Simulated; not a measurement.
# Run report: Gd2SeO2, single-point calculation (part 1 of 2)

The run: single-point calculation of Gd2SeO2 (P-3m1, 5 atoms in the cell). Method and program: DFT PBE+U+J, scalar-relativistic, plane waves, PAW, U = 6 eV, J = 0.9 eV on Gd atom 1 f; U = 6 eV, J = 0.9 eV on Gd atom 2 f, spin-polarised.

The structure was built on a prototype by a generator; it need not be a known phase. It belongs to a series of runs on one base structure; here: from atoms, default search. Figures and captions count atoms from 1; the log counts them from 0 in places.

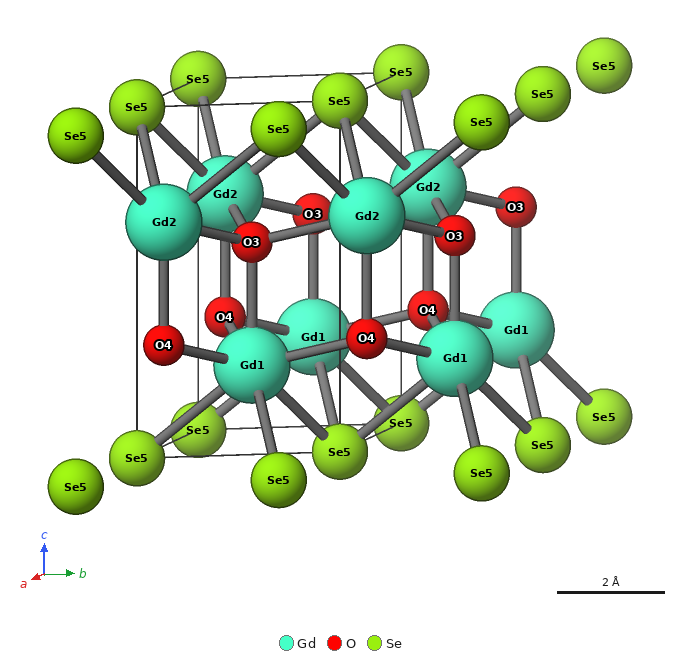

**Figure 1.** The structure (ball-and-stick view of the cell of the calculation, repeated 2 × 2 × 1, seen slightly off an axis; atoms are numbered from 1 in the order of the input). Near neighbours in the crystal (not all of them lie inside the picture): Gd has 4 O at 2.34 Å and 3 Se at 2.94 Å; O has 4 Gd at 2.34 Å; Se has 6 Gd at 2.94 Å.

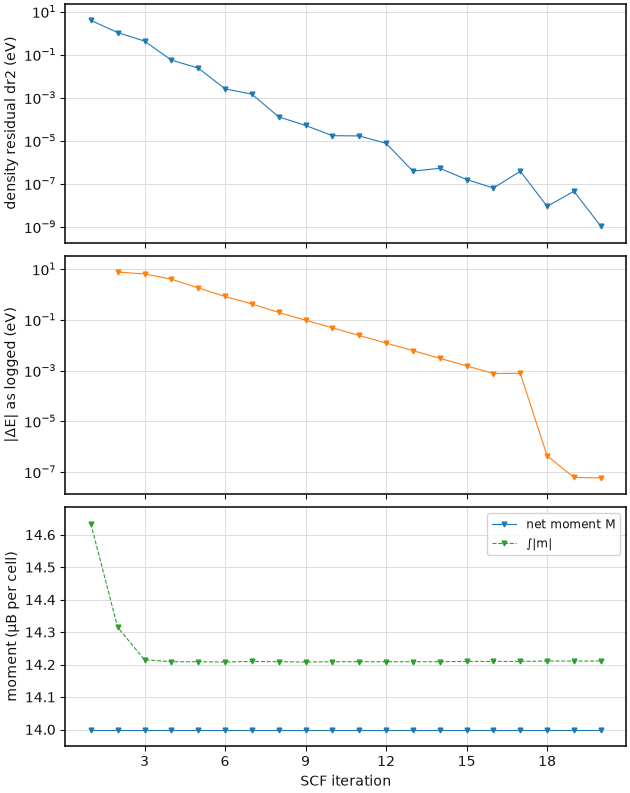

**Figure 2.** Convergence of the self-consistent field: density residual dr2, size of the energy change and magnetic moment against the SCF iteration. The residual falls unevenly and jumps up by a factor of two or more 2 times on the way down. The net moment stays at 14.0 μB per cell.

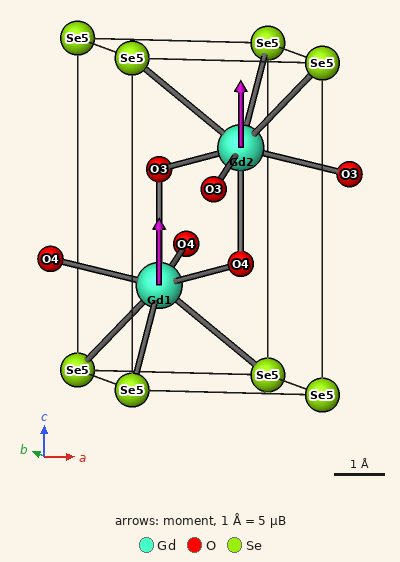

**Figure 3.** Magnetic moments of the sites as pink arrows (ball-and-stick view of the cell of the calculation, seen slightly off an axis; bonded neighbours outside the cell are drawn too; atoms are numbered from 1 in the order of the input); small moments hardly show. The run is collinear, so the axis drawn is arbitrary. Site moments: Gd1, Gd2 (6.87 μB). They are counted near the atoms and needn't add up to the moment of the cell.

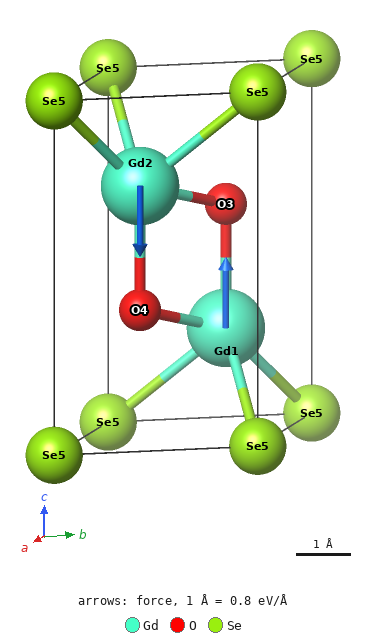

**Figure 4.** Forces on the atoms as blue arrows (ball-and-stick view of the cell of the calculation, seen slightly off an axis; atoms are numbered from 1 in the order of the input); the smallest are left out. The largest act on Gd1, Gd2 (1.08 eV/Å). The geometry is not a stationary point of this energy.

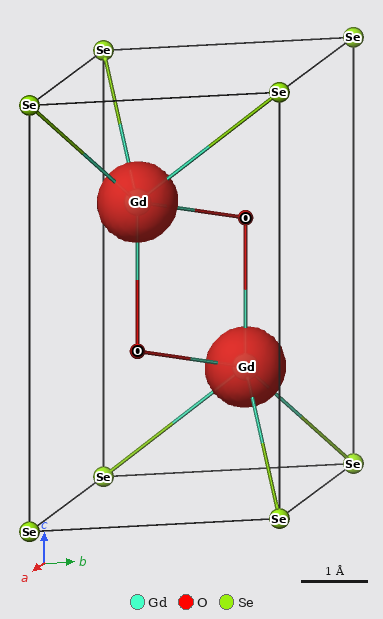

**Figure 5.** Isosurface of the magnetisation density (up minus down) at +2 e/Å³ (red), seen slightly off an axis. Sticks mark near contacts. The outline is the cell set on symmetry axes. The cell of the calculation (5 atoms) carries 14.0 μB net. The fields are those of the smooth PAW valence density.

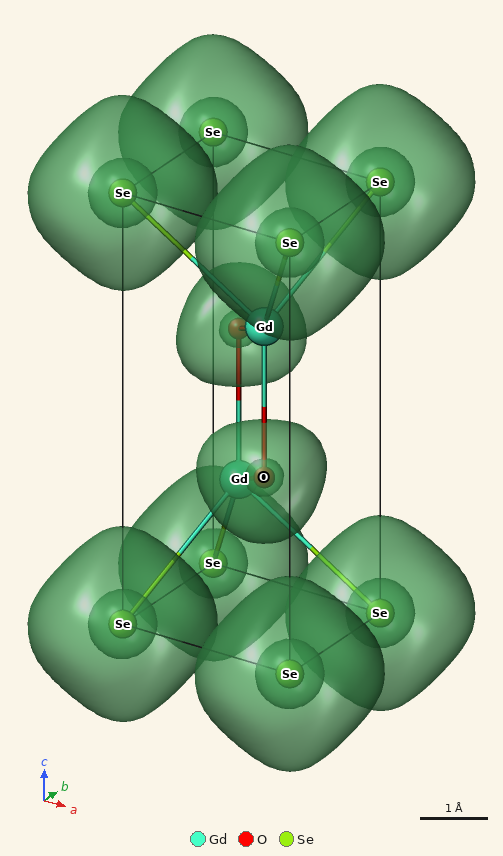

**Figure 6.** Isosurface of the ELF at 0.6 (green), seen slightly off an axis. Only the valence region is drawn (cores and ρ < 0.01 e/Å³ removed). Sticks mark near contacts. The outline is the cell set on symmetry axes. Values along some short contacts: Gd–O (2.34 Å): the ELF peaks at about 0.85 in the valence shell of O, 0.6 Å from its nucleus, and drops to about 0.15 between the two atoms. Gd–Se (2.94 Å): the ELF peaks at about 0.80 in the valence shell of Se, 0.9 Å from its nucleus, and drops to about 0.15 between the two atoms, which marks a largely ionic contact.

These pictures come from the run below.

### Input
```yaml
crystal:
  lattice:
    - [3.9227249, 0.0, 0.0]
    - [-1.96136245, 3.39717941, 0.0]
    - [0.0, 0.0, 6.68134939]
  atoms:
    - { symbol: Gd, position: [0.3333333333, 0.6666666667, 0.28], spin: 7.0 }
    - { symbol: Gd, position: [0.6666666667, 0.3333333333, 0.72], spin: 7.0 }
    - { symbol: O, position: [0.3333333333, 0.6666666667, 0.63] }
    - { symbol: O, position: [0.6666666667, 0.3333333333, 0.37] }
    - { symbol: Se, position: [0.0, 0.0, 0.0] }
basis:
  ecutwfc: 420
  ecutrho_ratio: 4
kpoints:
  mp_grid: { grid: [6, 6, 3] }
hamiltonian:
  xc: pbe
  hubbard:
    sites:
      - { site: 0, l: f, u: 6.0, j: 0.9 }
      - { site: 1, l: f, u: 6.0, j: 0.9 }
scf:
  occupations: { method: gaussian, width: 0.05 }
output:
  forces: true
  stress: true
  eigenvalues: true
  populations: true
  hubbard: { sites: [{ site: 0, l: f }, { site: 1, l: f }] }
  write_density: true
  write_potential: true
  elf: true
  volumetric_format: npy
magnetization:
  spin_polarized: true
```

Launch command:
```bash
dft run input.yaml --threads 4 --pin off --max-ram 6144MiB --backend cpu --events-out ev --progress --plain --runs-dir out
```

### The program's output
```
Gd: projections on atomic orbitals take those of the free atom [Kr 4d10] 4f7 5s2 5p6 5d1 6s2, of charge +0.00 (hamiltonian.pseudopotentials.projection_atoms); the dataset's partial waves leave at most 2.5e-4 of an orbital's norm unspanned inside its sphere
O: projections on atomic orbitals take those of the free atom [He] 2s2 2p4, of charge +0.00 (hamiltonian.pseudopotentials.projection_atoms); the dataset's partial waves leave at most 1.9e-8 of an orbital's norm unspanned inside its sphere
Se: projections on atomic orbitals take those of the free atom [Ar] 3d10 4s2 4p4, of charge +0.00 (hamiltonian.pseudopotentials.projection_atoms); the dataset's partial waves leave at most 2.3e-6 of an orbital's norm unspanned inside its sphere
Engine: dft, x86_64-unknown-linux-gnu
Pseudopotentials: kind: paw
Pseudopotential: Gd, paw, valence charge 18, recommended cutoff 420 eV (normal), Gd.paw
Pseudopotential: O, paw, valence charge 6, recommended cutoff 420 eV (normal), O.paw
Pseudopotential: Se, paw, valence charge 16, recommended cutoff 420 eV (normal), Se.paw
Functional definition: PBE
  parameter kappa = 0.804
  parameter beta = 0.06672455060314922
  exchange = pbe_x(kappa = kappa, mu = beta*pi^2/3)
  correlation = pbe_c(beta = beta)
Crystal: 5 atoms, lattice volume = 89.037 Å³
Basis set: ecut = 420 eV, 1763 PW (Γ), exchange–correlation on 54×54×90 points (8 copies of the dense FFT grid, shifted against one another)
Bands: 47, of which v1, the nominal top of the filled ones, is band 32 counted from 1 (31 counted from 0)
Symmetry: 12 space group operations
Space group: P-3m1 (ITA 164), of the structure as read, at distance tolerance 4.5e-5 Å
Magnetic group: BNS 164.85 (UNI 1315), of the structure as read, at distance tolerance 4.5e-5 Å
k-points: 17 of 108
Non-local potential: Gd, projectors of the file, l = 0: 3, l = 1: 2, l = 2: 2, l = 3: 3
Non-local potential: O, projectors of the file, l = 0: 2, l = 1: 2, l = 2: 1
Non-local potential: Se, projectors of the file, l = 0: 2, l = 1: 2, l = 2: 3, l = 3: 1
PAW form: soft (Blöchl's): semilocal exchange-correlation on the pseudo side does not see the compensation charge
PAW one-centre angular grid: Gd, 590 points (default); XC on 64 Gauss nodes
PAW one-centre angular grid: O, 110 points (default); XC on 64 Gauss nodes
PAW one-centre angular grid: Se, 590 points (default); XC on 64 Gauss nodes
Initial density: superposition of atomic densities (chi_scale 0.1, normalization cell, long waves kept (reshape's long-wave potential 0.19 eV rms))
Starting moments: Σ|m| = 14 μB on 2 of 5 sites
Initial wavefunctions: pseudopotential atomic-orbital guess
Functional: x = pbe(κ = 0.804, μ = 0.2195149727645171), c = pbe(β = 0.06672455060314922)
```

Time and hardware: the run behind this (5 atoms in its input) took 8.9 s of wall time on 4 threads of Intel Xeon Platinum 8259CL (Skylake/Cascade Lake), with a peak memory of 0.64 GiB. The host was shared, and the program was a development build.
